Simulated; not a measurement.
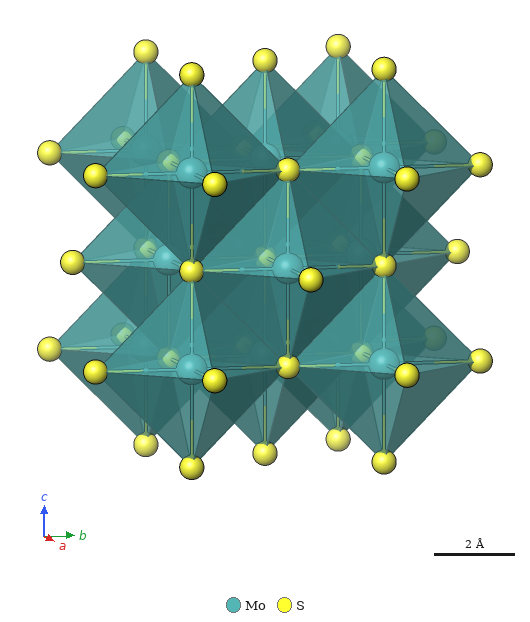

*The structure (polyhedral view of the cell 4 times as large as that of the calculation, set on its symmetry axes, seen slightly off an axis; polyhedra are completed across the faces of the cell). An atom can appear more than once, as a periodic image.*

# MoS: single-point calculation

- system: MoS (Fm-3m, 2 atoms in the cell)
- method: DFT PBEsol, scalar-relativistic, plane waves, PAW, spin-polarised

The structure was built on a prototype by a generator; it need not be a known phase. It belongs to a series of runs on one base structure; here: volume fm: 1.06 V/V0.

**Input file**
```yaml
crystal:
  lattice:
    - [0.0, 2.4958290954, 2.4958290954]
    - [2.4958290954, 0.0, 2.4958290954]
    - [2.4958290954, 2.4958290954, 0.0]
  atoms:
    - { symbol: Mo, position: [0.0, 0.0, 0.0], spin: 3.5 }
    - { symbol: S, position: [0.5, 0.5, 0.5] }
basis:
  ecutwfc: 420
kpoints:
  mp_grid: { grid: [14, 14, 14] }
hamiltonian:
  xc: pbesol
scf:
  occupations: { method: gaussian, width: 0.1 }
  lower_state_search: "off"
output:
  forces: true
  stress: true
  eigenvalues: true
  populations: true
  write_density: true
  write_potential: true
  elf: true
  volumetric_format: npy
magnetization:
  spin_polarized: true
```

Hardware: 1 thread of Intel Xeon @ 2.50GHz (Skylake/Cascade Lake), 32 GiB of memory available, shared host.

Launched with:
```bash
dft run input.yaml --threads 1 --pin off --max-ram 2560MiB --backend cpu --events-out ev --progress --plain --runs-dir out
```

**Output**
```
Engine: dft, x86_64-unknown-linux-gnu
Pseudopotentials: kind: paw
Pseudopotential: Mo, paw, valence charge 14, recommended cutoff 420 eV (normal), Mo.paw
Pseudopotential: S, paw, valence charge 6, recommended cutoff 420 eV (normal), S.paw
Functional definition: PBEsol
  exchange = pbesol_x
  correlation = pbesol_c
Crystal: 2 atoms, lattice volume = 31.094 Å³
Basis set: ecut = 420 eV, 609 PW (Γ), exchange–correlation on 48×48×48 points (8 copies of the dense FFT grid, shifted against one another)
Bands: 16, of which v1, the nominal top of the filled ones, is band 10 counted from 1 (9 counted from 0)
Symmetry: 48 space group operations
Space group: Fm-3m (ITA 225), of the structure as read, at distance tolerance 3.1e-5 Å
Magnetic group: BNS 225.116 (UNI 1618), of the structure as read, at distance tolerance 3.1e-5 Å
k-points: 104 of 2744
Non-local potential: Mo, projectors of the file, l = 0: 3, l = 1: 2, l = 2: 2, l = 3: 1
Non-local potential: S, projectors of the file, l = 0: 2, l = 1: 2, l = 2: 2
PAW form: soft (Blöchl's): semilocal exchange-correlation on the pseudo side does not see the compensation charge
PAW frozen core: Mo, regenerated for the run's functional, and the local potential with it (the file was generated under x = pbe(κ = 0.804, μ = 0.2195149727645171), c = pbe(β = 0.06672455060314922))
PAW frozen core: S, regenerated for the run's functional, and the local potential with it (the file was generated under x = pbe(κ = 0.804, μ = 0.2195149727645171), c = pbe(β = 0.06672455060314922))
PAW one-centre angular grid: Mo, 590 points (default); XC on 64 Gauss nodes
PAW one-centre angular grid: S, 110 points (default); XC on 64 Gauss nodes
Initial density: superposition of atomic densities (chi_scale 0.1, normalization cell)
Starting moments: Σ|m| = 3.5 μB on 1 of 2 sites
Initial wavefunctions: pseudopotential atomic-orbital guess
Functional: x = pbesol(κ = 0.804, μ = 0.12345679012345678), c = pbesol(β = 0.046)
SCF iter   1: F=—  HF=-5782.351541 eV  |F-HF|=—  |Δ(HF+E_count)|=         —  Δρ=7.17e-2 (↑7.17e-2 ↓2.83e-2)  dr2=2.56e0  dr2_m=4.75e-1  M=1.980 μB ∫|m|=1.988 μB  β_m=0.30  ethr=3.10e-3  ⟨swp⟩=5.1  Hψ=17791  notcnv=0
preconditioner: auto → Kerker (q_TF=auto, 2.535 Å⁻¹)  [metal: Δε(μ)=0.001 eV  Ē_g=10.779 eV  σ=0.100 eV  W_gap=0.00  n_scr=14 (ndim 8)  ℏωp=23.1 eV  f_vac=0.000  D(μ)=2.58/eV (n_scr^D=26)]
spin=Collinear: Kerker preconditioning applied to the charge; magnetization (m = ρ↑ − ρ↓) channel mixes plain (no charge-response kernel on spin).
SCF iter   2: F=—  HF=-5781.893388 eV  |F-HF|=—  |Δ(HF+E_count)|=   4.58e-1  Δρ=5.25e-2 (↑5.25e-2 ↓2.55e-2)  dr2=8.04e-1  dr2_m=3.53e-1  M=2.105 μB ∫|m|=2.117 μB  β_m=0.30  ethr=3.10e-3  ⟨swp⟩=2.0  Hψ=5870  notcnv=0  defer=242
Mixer restart at iter 2: flushing history
spin-set hold released at iteration 2 (the charge has settled, or the pull on large starting moments outlasts its swing): the magnetisation degrees of freedom join the quasi-Newton model from the next iteration; the mixer history was flushed
SCF iter   3: F=—  HF=-5781.868510 eV  |F-HF|=—  |Δ(HF+E_count)|=   2.49e-2  Δρ=3.79e-2 (↑3.79e-2 ↓2.14e-2)  dr2=2.84e-1  dr2_m=2.16e-1  M=1.975 μB ∫|m|=1.985 μB  β_m=0.64  ethr=3.10e-3  ⟨swp⟩=2.0  Hψ=3889  notcnv=0  defer=242
SCF iter   4: F=—  HF=-5782.008605 eV  |F-HF|=—  |Δ(HF+E_count)|=   1.40e-1  Δρ=1.61e-2 (↑1.61e-2 ↓1.43e-2)  dr2=5.16e-3  dr2_m=6.41e-2  M=1.386 μB ∫|m|=1.396 μB  β_m=0.82  ethr=1.42e-3  ⟨swp⟩=2.2  Hψ=5622  notcnv=0  defer=254
SCF iter   5: F=—  HF=-5782.114245 eV  |F-HF|=—  |Δ(HF+E_count)|=   1.06e-1  Δρ=6.68e-3 (↑6.68e-3 ↓5.90e-3)  dr2=1.68e-3  dr2_m=1.01e-2  M=0.758 μB ∫|m|=0.764 μB  β_m=0.91  ethr=2.58e-5  ⟨swp⟩=2.2  Hψ=6672  notcnv=0  defer=260
SCF iter   6: F=—  HF=-5782.132391 eV  |F-HF|=—  |Δ(HF+E_count)|=   1.81e-2  Δρ=3.06e-3 (↑3.06e-3 ↓2.75e-3)  dr2=1.83e-4  dr2_m=2.37e-3  M=0.501 μB ∫|m|=0.505 μB  β_m=0.95  ethr=8.42e-6  ⟨swp⟩=2.2  Hψ=6146  notcnv=0  defer=218
SCF iter   7: F=—  HF=-5782.138832 eV  |F-HF|=—  |Δ(HF+E_count)|=   6.44e-3  Δρ=1.46e-3 (↑1.10e-3 ↓1.46e-3)  dr2=9.48e-5  dr2_m=4.24e-4  M=0.259 μB ∫|m|=0.263 μB  β_m=0.98  ethr=9.15e-7  ⟨swp⟩=3.1  Hψ=6507  notcnv=0  defer=205
SCF iter   8: F=—  HF=-5782.140591 eV  |F-HF|=—  |Δ(HF+E_count)|=   1.76e-3  Δρ=4.96e-4 (↑4.96e-4 ↓2.95e-4)  dr2=2.68e-5  dr2_m=3.69e-5  M=0.059 μB ∫|m|=0.061 μB  β_m=0.99  ethr=4.74e-7  ⟨swp⟩=3.3  Hψ=6771  notcnv=0  defer=204
SCF iter   9: F=—  HF=-5782.140667 eV  |F-HF|=—  |Δ(HF+E_count)|=   7.63e-5  Δρ=2.33e-4 (↑1.13e-4 ↓2.33e-4)  dr2=9.98e-6  dr2_m=7.96e-6  M=0.034 μB ∫|m|=0.035 μB  β_m=0.99  ethr=1.34e-7  ⟨swp⟩=2.2  Hψ=5375  notcnv=0  defer=203
SCF iter  10: F=—  HF=-5782.140698 eV  |F-HF|=—  |Δ(HF+E_count)|=   3.03e-5  Δρ=2.76e-5 (↑2.76e-5 ↓1.14e-5)  dr2=1.24e-7  dr2_m=4.68e-8  M=0.001 μB ∫|m|=0.001 μB  β_m=1.00  ethr=4.99e-8  ⟨swp⟩=2.3  Hψ=5329  notcnv=0  defer=203
iter 11 did not close the SCF: its close was put off for a magnetic moment that had not settled (scf_convergence_deferred on its scf_iter line)
SCF iter  11: F=-5782.140698 eV  HF=-5782.140698 eV  |F-HF|=1.42e-8  |Δ(HF+E_count)|=   4.46e-8  Δρ=1.10e-5 (↑1.10e-5 ↓1.09e-5)  dr2=7.41e-9  dr2_m=2.94e-8  M=-0.002 μB ∫|m|=0.002 μB  β_m=1.00  ethr=5.00e-10  ⟨swp⟩=12.1  Hψ=22384  notcnv=0
iter 12 did not close the SCF: its close was put off for a magnetic moment that had not settled (scf_convergence_deferred on its scf_iter line)
SCF iter  12: F=-5782.140698 eV  HF=-5782.140698 eV  |F-HF|=7.28e-12  |Δ(HF+E_count)|=   1.12e-7  Δρ=1.45e-6 (↑1.28e-6 ↓1.45e-6)  dr2=4.83e-10  dr2_m=3.29e-10  M=-0.000 μB ∫|m|=0.000 μB  β_m=1.00  ethr=3.71e-11  ⟨swp⟩=4.7  Hψ=17036  notcnv=0
iter 13 did not close the SCF: its close was put off for a magnetic moment that had not settled (scf_convergence_deferred on its scf_iter line)
SCF iter  13: F=-5782.140698 eV  HF=-5782.140698 eV  |F-HF|=2.00e-11  |Δ(HF+E_count)|=  8.48e-10  Δρ=4.14e-7 (↑3.49e-7 ↓4.14e-7)  dr2=1.24e-11  dr2_m=3.88e-11  M=0.000 μB ∫|m|=0.000 μB  β_m=1.00  ethr=2.42e-12  ⟨swp⟩=4.0  Hψ=15038  notcnv=0
SCF iter  14: F=-5782.140698 eV  HF=-5782.140698 eV  |F-HF|=1.82e-12  |Δ(HF+E_count)|=  1.58e-10  Δρ=1.03e-7 (↑9.63e-8 ↓1.03e-7)  dr2=1.08e-12  dr2_m=2.60e-12  M=0.000 μB ∫|m|=0.000 μB  ethr=1.00e-12  ⟨swp⟩=3.8  Hψ=13845  notcnv=0
WARN: the starting moments were not kept: the SCF closed with an absolute magnetisation of 2.0e-5 μB, where they sum to 3.5 μB in size (1 site). That is at most 0.1 of that sum. Measured as dr2_m measures the in/out step, that magnetisation stands 1.2e-10 eV from none, at or under the dr2_threshold of 1.0e-7 eV: it is no larger than a step whose dr2_m would equal this threshold. The system may hold no moment; this SCF shows only that its start led to no more than that. To try another start: raise the starting moments (crystal.atoms[].spin, magnetization.per_species, magnetization.initial_magnetization, or on a non-collinear deck that types none of these the spinor_matrix: blocks that start its atoms; where the total moment is fixed, keep their sum and leave initial_magnetization as it is; typed ones take the place of any that the run laid by itself, positive ones on a crystal's lanthanoids without a Hubbard term where scf.initial_density.shell_occupations: [] is typed) or, if the notice of its spin-set hold's release reads "site moments contracting" or "site moments show no strong build", lengthen the hold (scf.mixing.spin_hold: { on: { confirm: 4 } }). Each may lead to a state that holds a moment. A second SCF, from the converged charge density, with the starting moments and any scf.initial_density.shell_occupations laid on it anew, would have followed, and was not run: the deck does not ask for one (magnetization.retry_lost_moments is false, the default). To let it run, set magnetization.retry_lost_moments: true and run the deck again, where that key's refused combinations let it; where memory then withholds it, that run's warning says so.
SCF 1 converged in 14 iterations: F = -5782.140698 eV  dr2 = 1.08e-12
  greatest PAW one-centre occupation: 0.999 electrons in one spin orbital (limit 2), on the Mo atom at site 0 (counted from 0), in its partial waves of l = 0
```

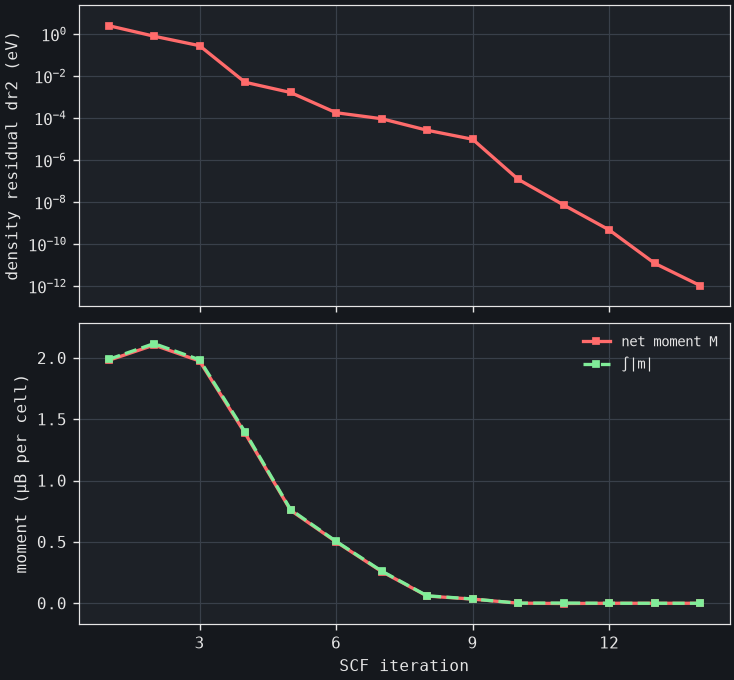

*Convergence of the self-consistent field: density residual dr2 and magnetic moment against the SCF iteration.*

The residual falls at every step. The net moment goes from 2.0 to 0.0 μB per cell, and ∫|m| falls to zero.

```
SCF converged after 14 iterations
Magnetization: 0.0000 μB (10.0000 up, 10.0000 down)
Absolute magnetization: 0.0000 μB (∫|ρ↑−ρ↓|, with the PAW one-centre terms)
Spin contamination: 0.0000 ħ² per cell (⟨S²⟩ above its minimum at these occupations)
Per-site moments (μB) at R_I (Å): [(1.5646115884402025e-5, 1.0295295018525001), (-2.9938629080523e-8, 1.0295295018525001)]
Free energy (F): -5782.140698 eV
Harris-Foulkes:  -5782.140698 eV  (|F-HF|=1.82e-12)
Internal energy: -5782.126502 eV  (E = F + TS)
E sigma→0 (E₀):  -5782.133600 eV
Entropy (-TS):   -0.014195 eV (-7.098 meV/atom)
Fermi energy:    16.195960 eV
--- Per-component energies (eV) ---
  E_band       = -82.516587
  E_kinetic    = 551.603059
  E_local      = -1064.447636  (includes V_loc(G=0)·N_el)
  E_nonlocal   = 174.873006
  E_hartree    = 361.326435
  E_xc         = -278.690024
  E_vxc        = -316.181101  (∫ρ·V_xc dr)
  E_paw        = -3728.767730  (= ΣΔE_a)
  E_vpaw       = -151.016816  (= ΣTr[D̂ρ^β])
  E_aug_tail   = 0.000047  (compensation charges beyond the density's cutoff)
  E_ewald      = -1798.294907
  E_core_change = 0.271249  (= ΣΔE_core)
  E_smearing   = -0.014195  (= −TS)
  E_closure    = -0.000000  (closes the sum)
  Σ components = -5782.140698   (vs F -5782.140698, Δ=0.00e0)
--- Forces (eV/Å), atoms counted from 1 ---
  atom   1  Mo    -0.00000000    -0.00000000     0.00000000
  atom   2  S      0.00000000    -0.00000000    -0.00000000
  max |Σ_I F_I| component: 2.47e-30 eV/Å
--- Stress (GPa, compression-positive) ---
       -9.886253      -0.000000       0.000000
       -0.000000      -9.886253       0.000000
       -0.000000       0.000000      -9.886253
  P = ⅓ Tr σ = -9.8863 GPa (-98.863 kbar)
--- Band table (eV; the first three rows and the last of 208) ---
  k-point 0 ↑: bands = ["-45.1827", "-19.2723", "-19.2723", "-19.2723", "0.0436", "13.2958", "13.2958", "13.2958", "13.8733", "13.8733", "13.8733", "14.2702", "14.2702", "19.4111", "24.7776", "28.2408"]
  k-point 1 ↑: bands = ["-45.1820", "-19.2822", "-19.2734", "-19.2734", "0.1159", "12.6214", "12.6950", "12.6950", "13.9968", "13.9968", "14.2774", "14.9387", "14.9387", "19.7352", "24.8887", "27.9702"]
  k-point 2 ↑: bands = ["-45.1799", "-19.3096", "-19.2763", "-19.2763", "0.3258", "11.5636", "11.9103", "11.9103", "14.2447", "14.2447", "14.6766", "16.0369", "16.0369", "20.5257", "24.9470", "27.4082"]
  k-point 103 ↓: bands = ["-45.1631", "-19.3984", "-19.3768", "-19.3437", "1.5917", "9.8441", "9.9713", "10.1337", "15.0767", "15.9955", "16.8124", "16.9249", "17.3981", "23.2623", "24.5366", "24.7416"]
--- Löwdin populations: 2 sites ---
  site symbol       q [e]    m [muB]
     0     Mo     13.8613     0.0000
     1      S      5.9756    -0.0000
  spilling = 0.008157 (of n_electrons = 20.000000)
```

**File populations.tsv**
```
# site	symbol	l	j	q_up	q_dn
# orbitals = lowdin
# n_electrons = 20.000000
# spilling = 0.008157
0	Mo	0_4S	-	0.986675	0.986675
0	Mo	0_5S	-	0.230442	0.230442
0	Mo	1_4P	-	2.995527	2.995527
0	Mo	2_4D	-	2.718005	2.717985
1	S	0_3S	-	0.801821	0.801821
1	S	1_3P	-	2.185974	2.185975
```

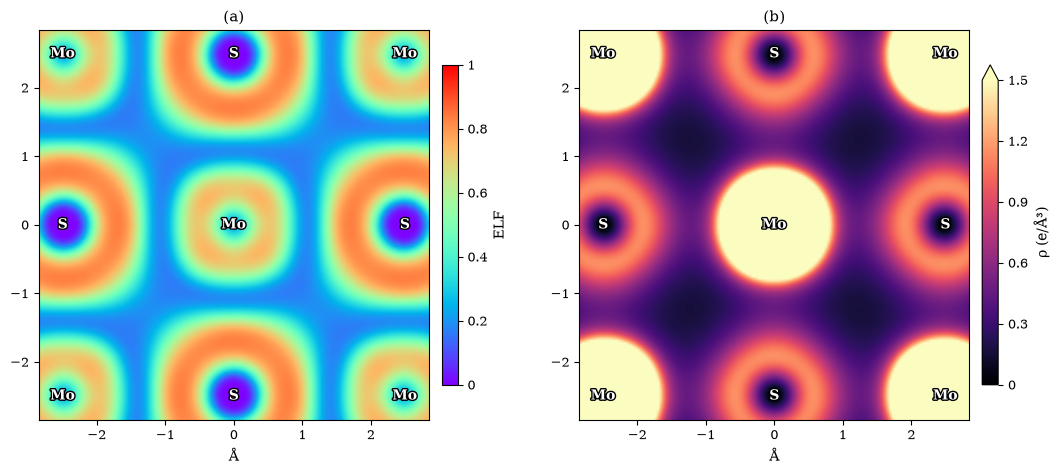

*(a) ELF; (b) valence pseudo-density on the (100) plane of the conventional cell.*

Mo–S (2.50 Å): ρ is about 0.46 e/Å³ halfway; the ELF is about 0.30 at the midpoint. Away from the nuclei the density in this plane falls to 0.16 e/Å³ at its lowest. The strong features right at Mo lie inside the PAW spheres (semicore, d or f shells) and say nothing about bonding. The plotted fields are those of the smooth pseudo-waves, so they aren't physical inside the PAW spheres.

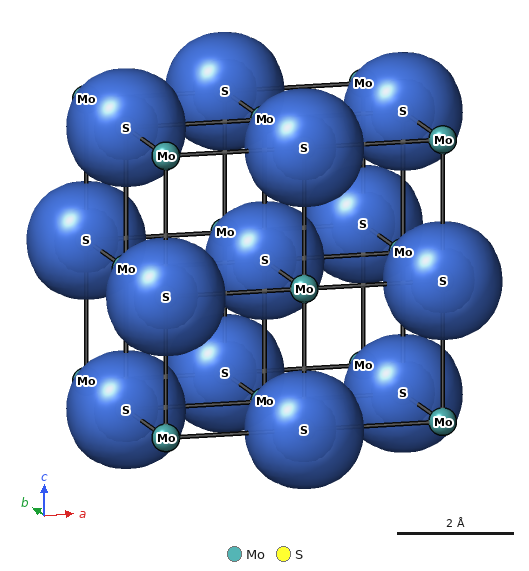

*Isosurface of the electron localisation function at 0.7 (blue), seen slightly off an axis. Core shells and regions of very low density are left out. Sticks mark near contacts. The outline is the cell set on symmetry axes.*

Values along some short contacts: Mo–S (2.50 Å): the ELF is about 0.30 at the midpoint.

**Results in brief**

- outcome: converged
- space group (tolerance 0.01 Å): Fm-3m (225)
- electrons treated: 20
- free energy: −5782.1407 eV
- Fermi energy: 16.196 eV
- gap on the k-point mesh: none (metallic)
- net moment of the cell: 0.00 μB
- integrated absolute moment: 0.00 μB
- pressure: −9.89 GPa
- largest force (length of the vector): under 0.001 eV/Å
- wall time: 12 s
- peak memory: 0.42 GiB

The program warns: starting moments were lost or changed. The cell is under a tension of 9.9 GPa at this level, so it is not at its volume of zero pressure.
